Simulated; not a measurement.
P (R-3m, No. 166): the end point of a relaxation with DFT PBEsol, scalar-relativistic, plane waves, PAW; the starting structure was generated, so it need not be a known form of this composition.

```
CELL_PARAMETERS angstrom
3.28861 0.00000 0.00000
-1.64430 2.84802 0.00000
0.00000 0.00000 13.96686
ATOMIC_POSITIONS crystal
P 0.00000 0.00000 0.00000
P 0.33333 0.66667 0.89551
P 0.00000 0.00000 0.77116
P 0.66667 0.33333 0.33333
P 0.00000 0.00000 0.22884
P 0.66667 0.33333 0.10449
P 0.33333 0.66667 0.66667
P 0.66667 0.33333 0.56218
P 0.33333 0.66667 0.43782
```

> What will a Z-contrast image along [001] show? Simulated incoherent Z contrast: every atom adds Z^1.7 spread by a probe of 0.87 Å full width; channelling and multiple scattering are left out. The probe carries 25 % of its weight in a tail 2.5 times as wide. The display is stretched by a gamma of 0.8; percentages refer to the linear signal. A slight drift and the speckle of an amorphous layer were added.

The columns repeat on a hexagonal net with a repeat of 1.90 Å (plane group p6mm). All columns are alike (P). The shortest distance between visible columns is 1.90 Å in projection. Along the beam the structure repeats every 13.97 Å (by the cell; the image doesn't show it).

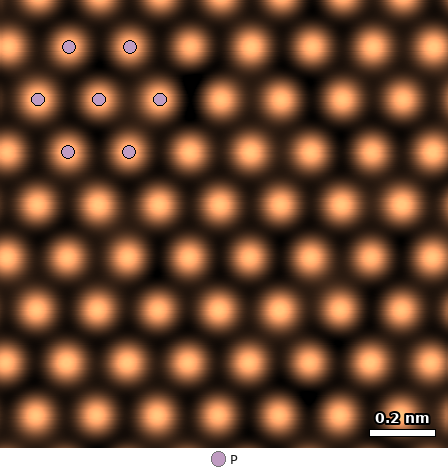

The simulated image, with the columns of the model marked in one corner.

Cost: the PBEsol cell relaxation behind this (3 atoms in its input) needed 2 min on one thread (processor not recorded). The program was a development build.
